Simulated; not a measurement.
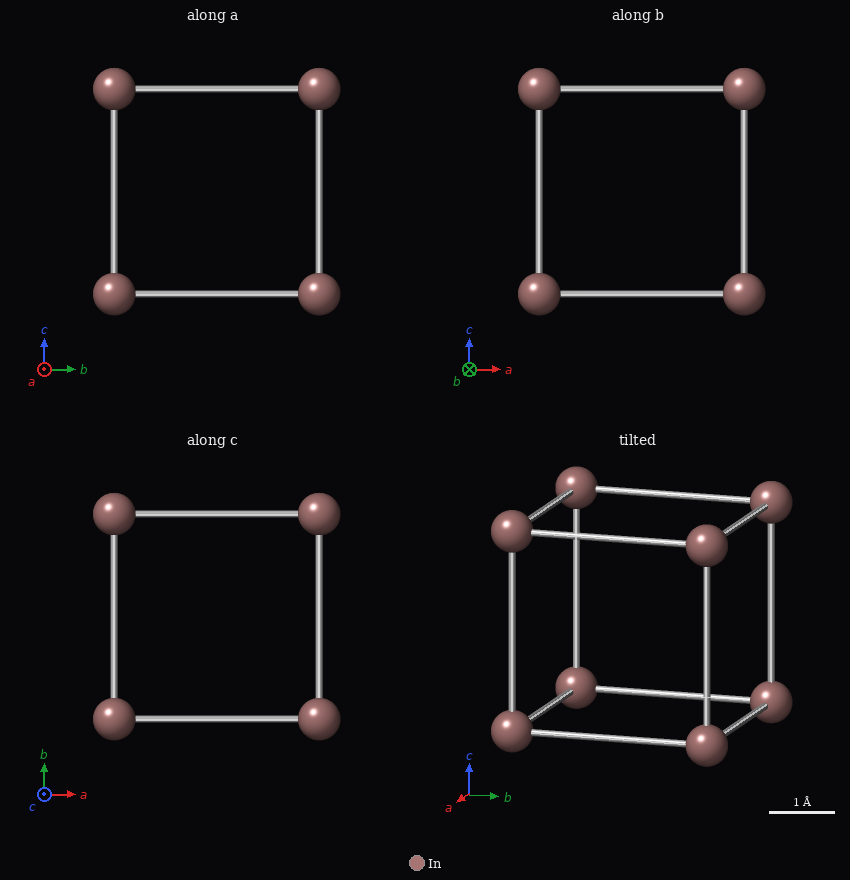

An orthographic ball-and-stick view of the structure, along the a axis, along the b axis, along the c axis and slightly off an axis. The frame is the conventional unit cell; atoms at its boundary are shown with their periodic copies.

Lattice parameters: a = 3.1609 Å, b = 3.1609 Å, c = 3.1609 Å, α = 90.000°, β = 90.000°, γ = 90.000°.

> Express the structure as a CIF in P1 with every atom of the cell.

```cif
data_structure
_symmetry_space_group_name_H-M 'P 1'
_symmetry_Int_Tables_number 1
_cell_length_a 3.1609
_cell_length_b 3.1609
_cell_length_c 3.1609
_cell_angle_alpha 90.000
_cell_angle_beta 90.000
_cell_angle_gamma 90.000
_cell_volume 31.58
loop_
_atom_site_label
_atom_site_type_symbol
_atom_site_fract_x
_atom_site_fract_y
_atom_site_fract_z
_atom_site_occupancy
In1 In 0.0000 0.0000 0.0000 1
```

Origin of the cell: a structure type filled with this element by a generator (whether the element takes this form wasn't checked). Earlier steps of the study may have refined or changed the cell and positions. A calculation with the program used it as input.

Timing: the r2SCAN equation of state behind this took 6.5 s on one thread of Intel Xeon Platinum 8259CL (Skylake/Cascade Lake). Launch command: `dft run input.yaml --threads 1 --pin off --max-ram 3584MiB --backend cpu --events-out ev --progress --plain --runs-dir out`. The host was shared, and the program was a development build.
